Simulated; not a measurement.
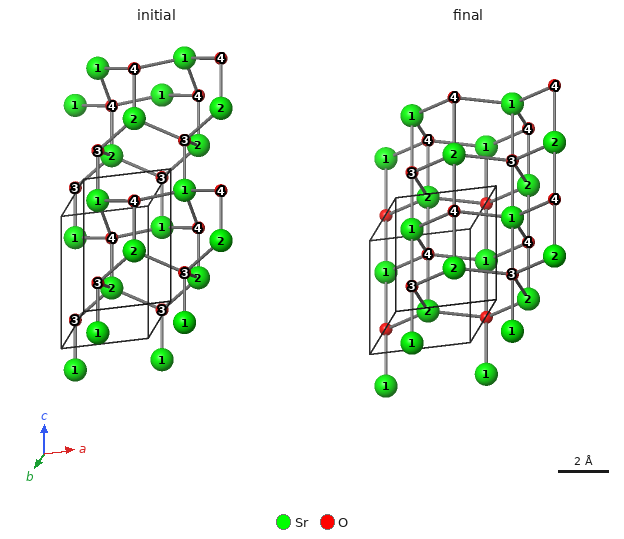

The structure of a crystal of SrO (built on the BeO-186 type type) before (left) and after (right) a relaxation, at one scale.

A ball-and-stick model of the cell of the calculation, repeated 2 × 2 × 2 with one cell outlined, seen from a free direction.

All numbers below come from an electronic-structure code, DFT, PBEsol, plane waves, PAW. Settings: plane-wave cutoff 420 eV; k-point mesh 6 × 6 × 4; occupations fermi dirac; smearing width 0.03 eV; no spin polarisation; cell and atoms relaxed; force threshold 0.01 eV/Å; at most 120 steps.

> Describe what moved and what it gained.

The largest moves relative to the cell, 0.31 Å, are those of Sr1, Sr2, O3 and O4. Sr1 goes along −c. Largest moves by element: Sr 0.31 Å, O 0.31 Å. Cell: a = b 3.661 → 4.235 Å (+15.7 %), c 5.946 → 5.110 Å (−14.1 %). Volume +15.0 %. Among the contacts that change: Sr1–O3 3.703 → 2.555 Å, Sr1–O3 (another image) 2.243 → 2.555 Å, Sr1–O4 2.236 → 2.445 Å, Sr1–Sr2 3.647 → 3.536 Å. New near contacts form: Sr1–O3 (3.70 → 2.55 Å), Sr2–O4 (3.70 → 2.55 Å). Among the angles between lasting bonds that change: O3–Sr1–O4 109.1° → 90.0°, Sr1–O3–Sr2 109.1° → 90.0°, Sr2–O3–Sr2 109.9° → 120.0°. The space group (tolerance 0.01 Å) goes from P6_3mc (No. 186) to P6_3/mmc (No. 194). The energy falls by 298 meV per atom in 13 accepted moves (16 points after the start). The largest force component goes from 0.12 to under 0.0001 eV/Å. The pressure goes from 21.34 to 0.00 GPa. At 3 points the geometry stayed and the basis and grid were re-selected for the new cell (energy shift of 35.3 meV per atom at most each time).

The PBEsol relaxation behind this (4 atoms in its input) needed 26 s of wall time on 2 threads of Arm Neoverse V2, with a peak memory of 0.36 GiB. Launch command: `dft run input.yaml --threads 2 --pin off --max-ram 2211MiB --backend cpu --events-out ev --progress --plain --runs-dir out`. The host was shared, and the program was a development build.
